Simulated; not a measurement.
TmPd

```xyz
4
Lattice="3.4370 0.0000 0.0000 0.0000 3.4370 0.0000 0.0000 0.0000 6.8740" Properties=species:S:1:pos:R:3 pbc="T T T"
Tm    0.0000    0.0000    0.0000
Pd    1.7185    1.7185    1.7185
Tm    0.0000    0.0000    3.4370
Pd    1.7185    1.7185    5.1555
```

Space group Pm-3m; started from the CsCl prototype; the SCF solution may not be the lowest one; Hubbard U of 7 eV on Tm f only; spin-polarised.

These are results of DFT LDA+U, scalar-relativistic, plane waves, PAW, not measurements.

What will maps of the valence pseudo-density, electron localisation function and spin density show?

Answer. Tm–Pd (2.98 Å): ρ at the midpoint is about 0.2 e/Å³; the ELF is about 0.15 at the midpoint: no localised pair shows between them.
The spin density sits on Tm: +1.0 μB and −1.0 μB in one cell of 4 atoms: antiferromagnetic in this solution, which needn't be the ground state, with some nearest magnetic neighbours parallel and some opposed. The cell of the calculation (4 atoms) carries 0.0 μB of net spin moment.

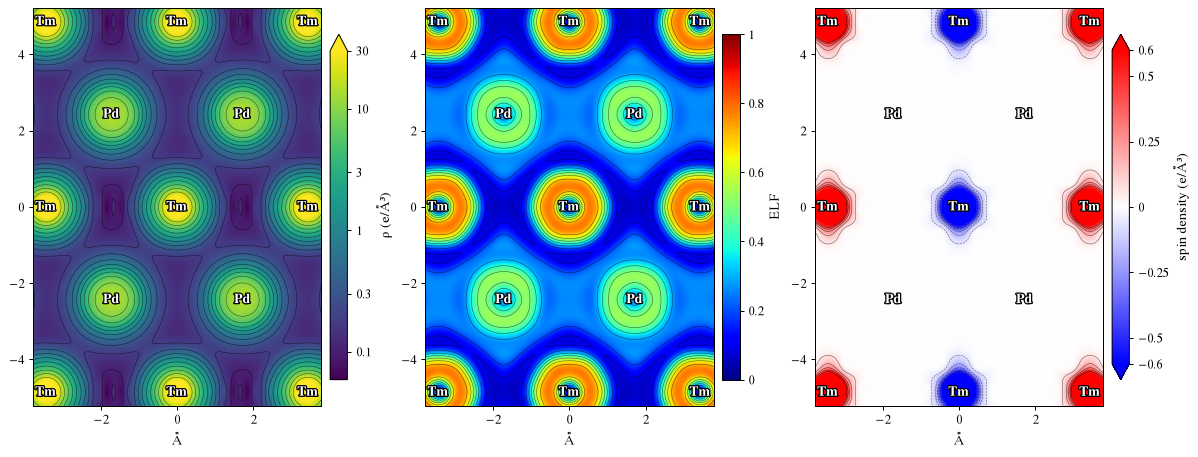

Computed valence pseudo-density, electron localisation function and spin density on the (11̄0) plane of the cell of the magnetic structure, in this order. 

In a PAW calculation such maps are meaningful between the atoms, not at the nuclei.

Time and hardware: the LDA+U single point behind this (4 atoms in its input) took 15 s of wall time on 4 threads of Arm Neoverse V2, with a peak memory of 0.92 GiB. The command was `dft run input.yaml --threads 4 --pin off --max-ram 9216MiB --backend cpu --events-out ev --progress --plain --runs-dir out`. The host was shared, and the program was a development build.
